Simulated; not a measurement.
**Band-structure calculation, with input and output: AlP**

The run: band-structure calculation of AlP (2 atoms in the cell). Method and program: DFT, r2SCAN, plane waves, PAW, no spin polarisation.

The structure was built on a prototype by a generator. The geometry comes from this level: r2SCAN. Figures and captions count atoms from 1; the log counts them from 0 in places.

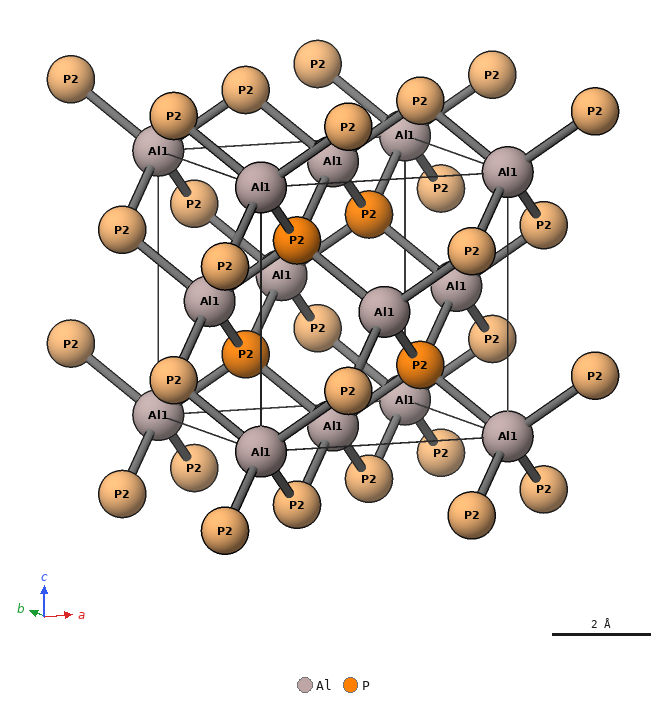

Fig. 1: The input geometry (ball-and-stick view of the cell 4 times as large as that of the calculation, set on its symmetry axes, seen slightly off an axis; neighbours outside the cell are drawn fainter; atoms are numbered from 1 in the order of the input).

Input
```yaml
crystal:
  lattice:
    - [0.0, 2.7392572057, 2.7392572057]
    - [2.7392572057, 0.0, 2.7392572057]
    - [2.7392572057, 2.7392572057, 0.0]
  atoms:
    - { symbol: Al, position: [0.0, 0.0, 0.0] }
    - { symbol: P, position: [0.25, 0.25, 0.25] }
kpoints:
  mp_grid: { grid: [8, 8, 8] }
  band_path:
    path:
      - [0.0, 0.0, 0.0]
      - [-0.5, -0.5, 0.0]
      - [-0.375, -0.375, 0.25]
      - [-0.375, 0.0, 0.375]
      - [0.0, 0.0, 0.5]
      - [-0.5, -0.25, 0.25]
      - [0.0, 0.5, 0.5]
    npoints: 1
hamiltonian:
  xc: r2scan
scf:
  occupations: { method: fixed }
  n_extra_bands: 4
output:
  forces: true
  stress: true
  eigenvalues: true
  write_density: true
  write_potential: true
  elf: true
  volumetric_format: npy
```

Hardware: 2 threads of an x86-64 CPU, shared host.

Launched with:
```bash
dft run input.yaml --threads 2 --pin off --max-ram 2211MiB --backend cpu --events-out ev --progress --plain --runs-dir out
```

Output
```
scf.n_extra_bands = 4 over 4 filled bands (N_el = 8.0): the run solves 8 bands
Engine: dft, x86_64-unknown-linux-gnu
Pseudopotentials: kind: paw
Pseudopotential: Al, paw, valence charge 3, recommended cutoff 500 eV (meta_gga), Al.paw
Pseudopotential: P, paw, valence charge 5, recommended cutoff 500 eV (meta_gga), P.paw
Functional definition: r2SCAN
  parameter k0 = 0.174
  parameter k1 = 0.065
  parameter a1 = 4.9479
  exchange = r2scan_x(k0 = k0, k1 = k1, a1 = a1)
  correlation = r2scan_c
Crystal: 2 atoms, lattice volume = 41.108 Å³
Basis set: ecut = 500 eV, 1037 PW (Γ), exchange–correlation on 120×120×120 points (64 copies of the dense FFT grid, shifted against one another)
Bands: 8, of which v1, the nominal top of the filled ones, is band 4 counted from 1 (3 counted from 0)
Symmetry: 24 space group operations
Space group: F-43m (ITA 216), of the structure as read, at distance tolerance 3.5e-5 Å
k-points: 29 of 512 (time reversal used)
Non-local potential: Al, projectors of the file, l = 0: 2, l = 1: 2, l = 2: 1
Non-local potential: P, projectors of the file, l = 0: 2, l = 1: 2, l = 2: 2
PAW form: soft (Blöchl's): semilocal exchange-correlation on the pseudo side does not see the compensation charge
PAW frozen core: Al, regenerated for the run's functional (the file was generated under x = pbe(κ = 0.804, μ = 0.2195149727645171), c = pbe(β = 0.06672455060314922))
PAW frozen core: P, regenerated for the run's functional (the file was generated under x = pbe(κ = 0.804, μ = 0.2195149727645171), c = pbe(β = 0.06672455060314922))
PAW one-centre angular grid: Al, 302 points (default); XC on 160 Gauss nodes
PAW one-centre angular grid: P, 302 points (default); XC on 160 Gauss nodes
Initial density: superposition of atomic densities (neutral atoms: chi_scale 0, normalization atom), corrected by the library's trained network
Initial wavefunctions: pseudopotential atomic-orbital guess
Functional: x = r2scan, c = r2scan; τ floored in thin density (d = 2e-4 eV/Å³)
SCF iter   1: F=—  HF=-1301.035962 eV  |F-HF|=—  |Δ(HF+E_count)|=         —  Δρ=2.86e-3  dr2=3.03e-3  dr2_τ=1.28e-2  ethr=1.77e-3  ⟨swp⟩=5.4  Hψ=1717  notcnv=0  defer=51
preconditioner: auto → none  [insulator: Δε(μ)=1.872 eV  Ē_g=10.590 eV  n_scr=8 (ndim 8)  ℏωp=16.4 eV  f_vac=0.000  ε∞_Penn≈3.4]
SCF iter   2: F=—  HF=-1301.066172 eV  |F-HF|=—  |Δ(HF+E_count)|=   3.02e-2  Δρ=1.91e-3  dr2=1.29e-3  dr2_τ=1.82e-5  ethr=3.79e-5  ⟨swp⟩=3.0  Hψ=688  notcnv=0  defer=55
SCF iter   3: F=—  HF=-1301.066295 eV  |F-HF|=—  |Δ(HF+E_count)|=   1.23e-4  Δρ=8.02e-4  dr2=4.89e-4  dr2_τ=7.02e-6  ethr=1.61e-5  ⟨swp⟩=2.7  Hψ=430  notcnv=0  defer=55
SCF iter   4: F=—  HF=-1301.066186 eV  |F-HF|=—  |Δ(HF+E_count)|=   1.09e-4  Δρ=1.66e-4  dr2=1.81e-5  dr2_τ=2.10e-7  ethr=6.11e-6  ⟨swp⟩=2.5  Hψ=398  notcnv=0  defer=52
SCF iter   5: F=—  HF=-1301.066190 eV  |F-HF|=—  |Δ(HF+E_count)|=   3.50e-6  Δρ=3.86e-5  dr2=5.38e-7  dr2_τ=1.23e-8  ethr=2.26e-7  ⟨swp⟩=2.1  Hψ=353  notcnv=0  defer=41
SCF iter   6: F=-1301.066190 eV  HF=-1301.066190 eV  |F-HF|=1.86e-9  |Δ(HF+E_count)|=   1.84e-7  Δρ=2.89e-6  dr2=2.79e-9  dr2_τ=8.56e-11  ethr=1.25e-9  ⟨swp⟩=13.1  Hψ=2291  notcnv=0
SCF 1 converged in 6 iterations: F = -1301.066190 eV  dr2 = 2.79e-9
  greatest PAW one-centre occupation: 0.776 electrons in one spin orbital (limit 2), on the P atom at site 1 (counted from 0), in its partial waves of l = 0
```

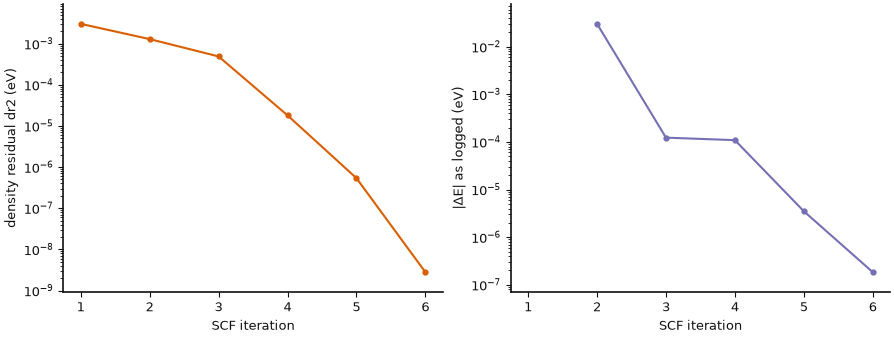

Fig. 2: Convergence of the self-consistent field: density residual dr2 and size of the energy change against the SCF iteration. The residual falls at every step.

```
NSCF: frozen V_eff on 7 k-points
SCF converged after 6 iterations
Free energy (F): -1301.066190 eV
Harris-Foulkes:  -1301.066190 eV  (|F-HF|=1.86e-9)
Internal energy: -1301.066190 eV  (E = F + TS)
E sigma→0 (E₀):  -1301.066190 eV
Fermi energy:    4.787787 eV
--- Per-component energies (eV) ---
  E_band       = 1.707746
  E_kinetic    = 93.924873
  E_local      = -82.321483  (includes V_loc(G=0)·N_el)
  E_nonlocal   = 43.310255
  E_hartree    = 25.365845
  E_xc         = -95.644870
  E_vxc        = -96.655204  (∫ρ·V_xc dr)
  E_paw        = -1049.069600  (= ΣΔE_a)
  E_vpaw       = -11.358227  (= ΣTr[D̂ρ^β])
  E_aug_tail   = -0.000000  (compensation charges beyond the density's cutoff)
  E_vtau       = 4.076125  (kinetic-family band-sum trace: ∫τ·v_τ [+ j·A + Jᵃ·Aᵃ] dr)
  E_ewald      = -236.480259
  E_core_change = -0.150950  (= ΣΔE_core)
  E_smearing   = -0.000000  (= −TS)
  E_closure    = -0.000000  (closes the sum)
  Σ components = -1301.066190   (vs F -1301.066190, Δ=0.00e0)
--- Forces (eV/Å), atoms counted from 1 ---
  atom   1  Al     0.00000000    -0.00000000     0.00000000
  atom   2  P     -0.00000000     0.00000000    -0.00000000
  max |Σ_I F_I| component: 3.70e-17 eV/Å
--- Stress (GPa, compression-positive) ---
        0.007128       0.000000      -0.000000
        0.000000       0.007128       0.000000
       -0.000000       0.000000       0.007128
  P = ⅓ Tr σ = 0.0071 GPa (0.071 kbar)
--- Band table (eV; the first three rows and the last of 29) ---
  k-point 0: bands = ["-7.1474", "4.7878", "4.7878", "4.7878", "8.6960", "9.7346", "9.7346", "9.7346"]
  k-point 1: bands = ["-6.9696", "3.5766", "4.6364", "4.6364", "9.0172", "10.0288", "10.0288", "10.3620"]
  k-point 2: bands = ["-6.4702", "1.5787", "4.3330", "4.3330", "8.5912", "10.3438", "10.3438", "12.3191"]
  k-point 28: bands = ["-4.7005", "-0.2026", "1.5458", "1.9359", "9.4881", "11.2227", "11.3717", "11.7077"]
```

File rho_z.tsv
```
# z_ang	rho[e/angstrom^3]
# format = dft-planar-average/11
# lattice	0.000000000	2.739257206	2.739257206
# lattice	2.739257206	0.000000000	2.739257206
# lattice	2.739257206	2.739257206	0.000000000
# sites	2
# site	13	0.000000000	0.000000000	0.000000000
# site	15	1.369628603	1.369628603	1.369628603
0.000000	2.225231e-1
0.129130	2.539666e-1
0.258260	2.813805e-1
0.387389	3.010935e-1
0.516519	3.111531e-1
0.645649	3.118662e-1
0.774779	3.050894e-1
0.903909	2.932445e-1
1.033039	2.788744e-1
1.162168	2.643950e-1
1.291298	2.512864e-1
1.420428	2.391710e-1
1.549558	2.261019e-1
1.678688	2.101725e-1
1.807818	1.910967e-1
1.936947	1.704509e-1
2.066077	1.505431e-1
2.195207	1.331734e-1
2.324337	1.192295e-1
2.453467	1.088626e-1
2.582596	1.018046e-1
2.711726	9.766378e-2
2.840856	9.610796e-2
2.969986	9.703901e-2
3.099116	1.008201e-1
3.228246	1.083384e-1
3.357375	1.207026e-1
3.486505	1.387053e-1
3.615635	1.624124e-1
3.744765	1.909831e-1
```

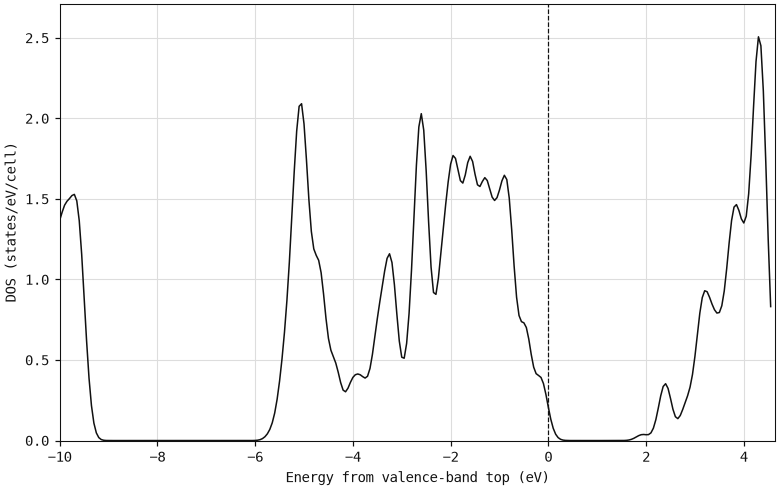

Fig. 3: Density of states (the curve is built from the levels of the k mesh with Gaussians 0.3 eV wide, which also blur the band edges), with energies from the valence-band top. There is a gap of 1.93 eV on the k-point mesh. Small ripples come from the finite k-point mesh.

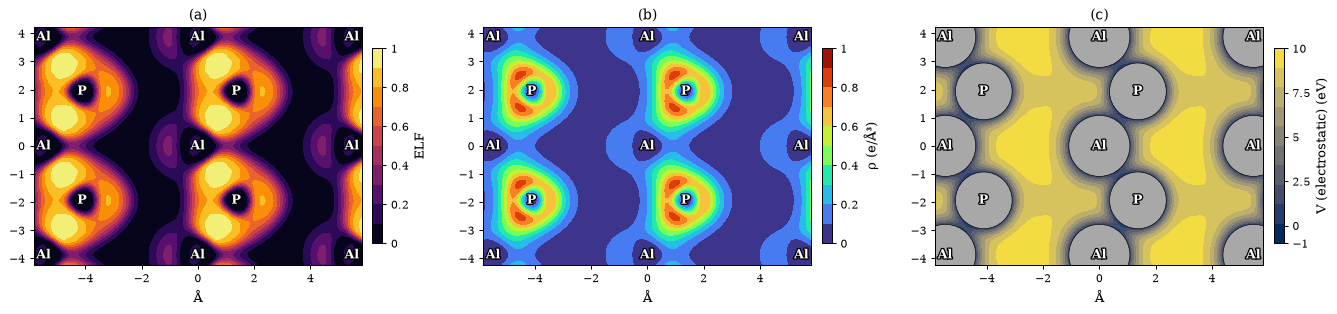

Fig. 4: (a) ELF; (b) valence charge density (pseudo); (c) electrostatic potential (local pseudopotential plus Hartree) felt by an electron on the (110) plane of the conventional cell. Grey discs, where drawn, cover atomic cores. Atoms in the plane: Al and P. Al–P (2.37 Å): ρ is about 0.53 e/Å³ halfway; the ELF peaks at about 0.95 between the atoms, which marks localised, shared-pair bonding. Away from the nuclei the density in this plane falls to 0.02 e/Å³ at its lowest. Outside the cores the potential energy rises away from the atoms and is highest about 2.4 Å from the nearest atoms; outside the discs it spans about 10 eV, and its zero is arbitrary. In a PAW calculation such maps are meaningful between the atoms, not at the nuclei.

Results in brief

- outcome: converged
- space group (tolerance 0.01 Å): F-43m (216)
- electrons treated: 8
- free energy: −1301.0662 eV
- Fermi energy: 4.788 eV
- gap on the k-point mesh: 1.93 eV
- pressure: 0.01 GPa
- largest force (length of the vector): under 0.001 eV/Å
- wall time: 2.3 s (CPU time 4 s)
- peak memory: 0.46 GiB
